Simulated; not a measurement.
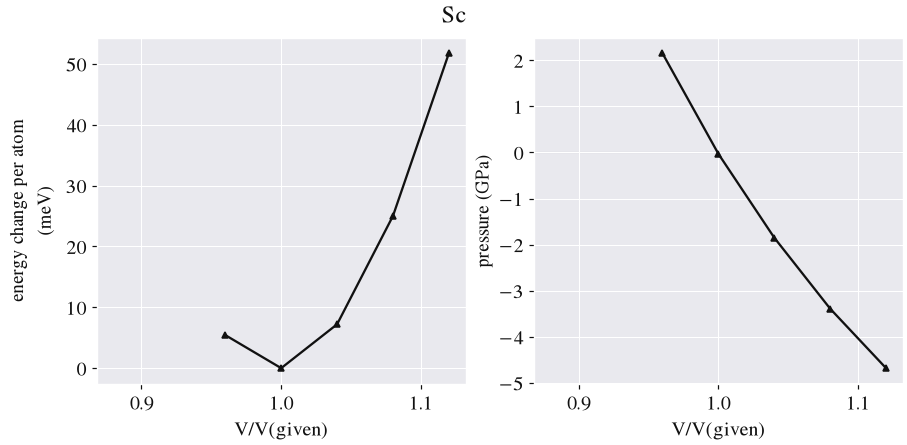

The picture above shows the energy change per atom and pressure against V/V(given) for Sc, space group P6/mmm (No. 191).

The given structure:
```
Sc
1.0
     5.19539    0.00000    0.00000
    -2.59769    4.49934    0.00000
     0.00000    0.00000    3.24547
Sc
3
Direct
  0.00000 0.00000 0.00000
  0.33333 0.66667 0.50000
  0.66667 0.33333 0.50000
```

How it was computed, with an electronic-structure code: plane-wave DFT, scalar-relativistic PAW made under PBE with cores redone for the functional, no dispersion; the given relaxed cell is scaled uniformly, energy at zero smearing counts from the unscaled cell, pressure at the given Fermi-Dirac smearing is positive in compression. Level: revPBE, no spin polarisation.

```tsv
setting	value
wave cutoff	420 eV
smearing width	0.1 eV
k mesh	8×8×11
```

V(given) is 25.29 Å³/atom.

The points at V/V(given) 0.88 and 0.92 are left out of the plot. What values does the calculation give there?

| V/V(given) | energy change per atom (meV) | pressure (GPa) |
| --- | --- | --- |
| 0.88 | 64.21 | 7.82 |
| 0.92 | 25.88 | 4.74 |

Timing: 7 timed runs behind this (revPBE equation of state; inputs of 3 atoms) needed 2.4 to 4.6 s of wall time each (median 3.2 s), on 2 threads (processor not recorded). The program was a development build.
